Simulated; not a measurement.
## A series of single points on Hf

System: Hf (Fd-3m, 2 atoms in the cell).
Method: DFT, BLYP, plane waves (420 eV) with PAW, scalar-relativistic, no spin polarisation.

The 5 runs differ only in the geometry, by an even scaling of the cell at fixed fractional positions.

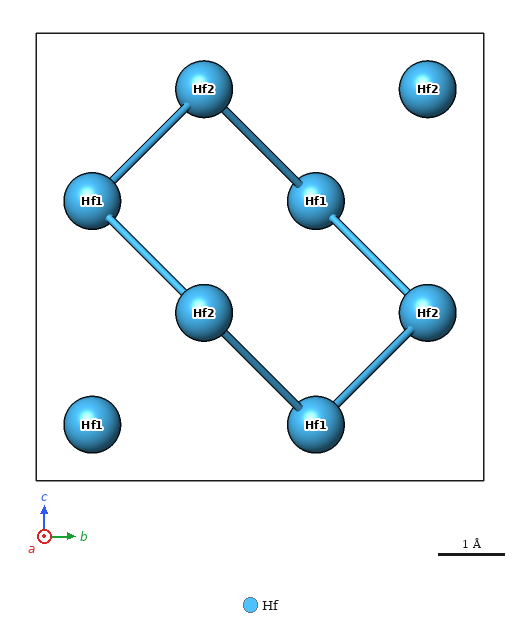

Figure 1. The structure of run 3 (ball-and-stick view of the cell 4 times as large as that of the calculation, set on its symmetry axes, along the a axis; atoms are numbered from 1 in the order of the input).

## Input of run 3
```yaml
crystal:
  lattice:
    - [0.0, 3.38866509, 3.38866509]
    - [3.38866509, 0.0, 3.38866509]
    - [3.38866509, 3.38866509, 0.0]
  atoms:
    - { symbol: Hf, position: [0.125, 0.125, 0.125] }
    - { symbol: Hf, position: [0.875, 0.875, 0.875] }
hamiltonian:
  xc: blyp
  pseudopotentials:
    kind: paw
    paw:
      Hf: "pseudopotentials/Hf.paw"
basis:
  ecutwfc: 420
  fft_grid_basis: typed
kpoints:
  mp_grid: { grid: [9, 9, 9], shift: [0, 0, 0] }
magnetization:
  spin_polarized: false
scf:
  occupations: { method: fermi_dirac, width: 0.1 }
  lower_state_search: "off"
output:
  stress: true
```

Lattice vectors (Å) and fractional positions of run 3:
```
   0.000000    3.388665    3.388665
   3.388665    0.000000    3.388665
   3.388665    3.388665    0.000000
Hf  0.125000  0.125000  0.125000
Hf  0.875000  0.875000  0.875000
```

Run 4 differs from it as follows:
```diff
-    - [0.0, 3.38866509, 3.38866509]
-    - [3.38866509, 0.0, 3.38866509]
-    - [3.38866509, 3.38866509, 0.0]
+    - [0.0, 3.4315641389, 3.4315641389]
+    - [3.4315641389, 0.0, 3.4315641389]
+    - [3.4315641389, 3.4315641389, 0.0]
```

## Results, with one run withheld

| run | volume per atom (Å³) | free energy per atom, from the lowest run given (meV) | pressure (GPa) |
| --- | --- | --- | --- |
| 1 | 34.422 | 18.63 | 2.54 |
| 2 | 35.919 | 1.13 | 1.23 |
| 3 | 38.912 | 0.00 | −1.02 |
| 4 | 40.409 | ? | ? |
| 5 | 41.905 | 36.14 | −2.76 |

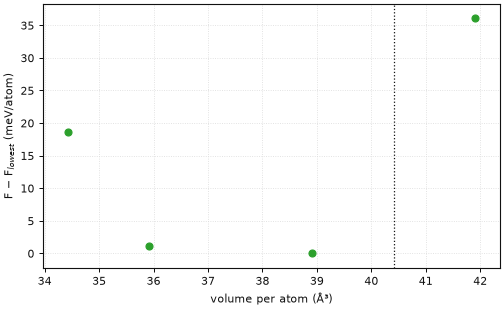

Figure 2. Free energy per atom of the runs given; the dotted line marks run 4.

What should run 4 give?

A quadratic polynomial in V^(−2/3) (the Birch–Murnaghan form), fitted to the 4 runs given, misses them by at most 0.65 meV per atom. With x = V^(−2/3) − 0.08908 Å⁻², it reads F = −4.7313 − 740.04 x + 9.4198e+05 x² (meV per atom). At run 4 it gives 14.64 meV per atom, and the run itself gives 14.03. The slope of the fit gives a pressure −dF/dV of −1.92 GPa there, and the run prints −1.96 GPa. The fit has its minimum at 37.365 Å³ per atom, where V d²F/dV² gives 28.7 GPa: the bulk modulus at this level, since symmetry fixes the shape and the positions.

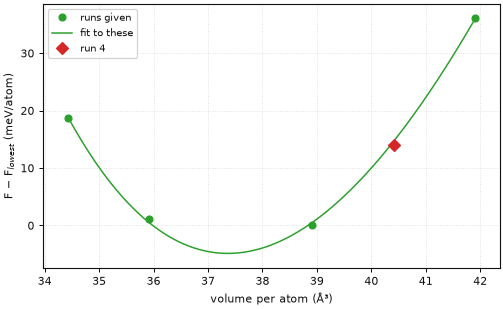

Figure 3. The fit and the withheld run.

## Output, shortened to warnings, some set-up lines, iterations and results (run 4)
```
Basis set: ecut = 420 eV, 1591 PW (Γ), exchange–correlation on 72×72×72 points (8 copies of the dense FFT grid, shifted against one another)
Symmetry: 48 space group operations
k-points: 35 of 729
Initial density: superposition of atomic densities (neutral atoms: chi_scale 0, normalization atom), corrected by the library's trained network
[...]
SCF iter   1: F=—  HF=-31485.666953 eV  |F-HF|=—  |Δ(HF+E_count)|=         —  Δρ=6.45e-3  dr2=5.67e-2  ethr=1.77e-3  ⟨swp⟩=3.8  Hψ=3592  notcnv=0
SCF iter   2: F=—  HF=-31485.657110 eV  |F-HF|=—  |Δ(HF+E_count)|=   9.84e-3  Δρ=2.80e-3  dr2=1.08e-2  ethr=1.09e-4  ⟨swp⟩=2.0  Hψ=2139  notcnv=0
SCF iter   3: F=—  HF=-31485.661515 eV  |F-HF|=—  |Δ(HF+E_count)|=   4.41e-3  Δρ=2.92e-3  dr2=3.91e-3  ethr=2.08e-5  ⟨swp⟩=3.0  Hψ=2394  notcnv=0
SCF iter   4: F=—  HF=-31485.654418 eV  |F-HF|=—  |Δ(HF+E_count)|=   7.10e-3  Δρ=5.77e-4  dr2=1.15e-4  ethr=7.52e-6  ⟨swp⟩=2.8  Hψ=2239  notcnv=0
SCF iter   5: F=—  HF=-31485.655001 eV  |F-HF|=—  |Δ(HF+E_count)|=   5.83e-4  Δρ=1.49e-4  dr2=8.47e-6  ethr=2.20e-7  ⟨swp⟩=2.0  Hψ=2052  notcnv=0
SCF iter   6: F=—  HF=-31485.655026 eV  |F-HF|=—  |Δ(HF+E_count)|=   2.53e-5  Δρ=3.63e-5  dr2=5.53e-7  ethr=1.63e-8  ⟨swp⟩=2.0  Hψ=2051  notcnv=0
SCF iter   7: F=-31485.655028 eV  HF=-31485.655028 eV  |F-HF|=6.29e-8  |Δ(HF+E_count)|=   1.69e-6  Δρ=5.14e-6  dr2=6.37e-9  ethr=1.92e-10  ⟨swp⟩=5.2  Hψ=4975  notcnv=0
SCF 1 converged in 7 iterations: F = -31485.655028 eV  dr2 = 6.37e-9
SCF converged after 7 iterations
Free energy (F): -31485.655028 eV
Harris-Foulkes:  -31485.655028 eV  (|F-HF|=6.29e-8)
Internal energy: -31485.473748 eV  (E = F + TS)
E sigma→0 (E₀):  -31485.564388 eV
Entropy (-TS):   -0.181280 eV (-90.640 meV/atom)
Fermi energy:    9.739080 eV
--- Per-component energies (eV) ---
  E_band       = -462.095408
  E_kinetic    = 847.625587
  E_local      = -14249.259139  (includes V_loc(G=0)·N_el)
  E_nonlocal   = -2491.760441
  E_hartree    = 6551.025547
  E_xc         = -592.337974
  E_vxc        = -518.672887  (∫ρ·V_xc dr)
  E_paw        = -13910.689321  (= ΣΔE_a)
  E_vpaw       = 2847.923718  (= ΣTr[D̂ρ^β])
  E_aug_tail   = -0.000003  (compensation charges beyond the density's cutoff)
  E_ewald      = -7640.241269
  E_core_change = 0.163265  (= ΣΔE_core)
  E_smearing   = -0.181280  (= −TS)
  E_closure    = -0.000000  (closes the sum)
  Σ components = -31485.655028   (vs F -31485.655028, Δ=0.00e0)
--- Stress (GPa, compression-positive) ---
       -1.956539       0.000000      -0.000000
       -0.000000      -1.956539       0.000000
        0.000000      -0.000000      -1.956539
  P = ⅓ Tr σ = -1.9565 GPa (-19.565 kbar)
```

Notes: Spin–orbit coupling is left out, which matters for Hf.

Run times: 5 timed runs behind this (BLYP equation of state; inputs of 2 atoms) took 2.4 to 2.8 s of wall time each (median 2.7 s), on 2 threads (processor not recorded). The program was a development build.
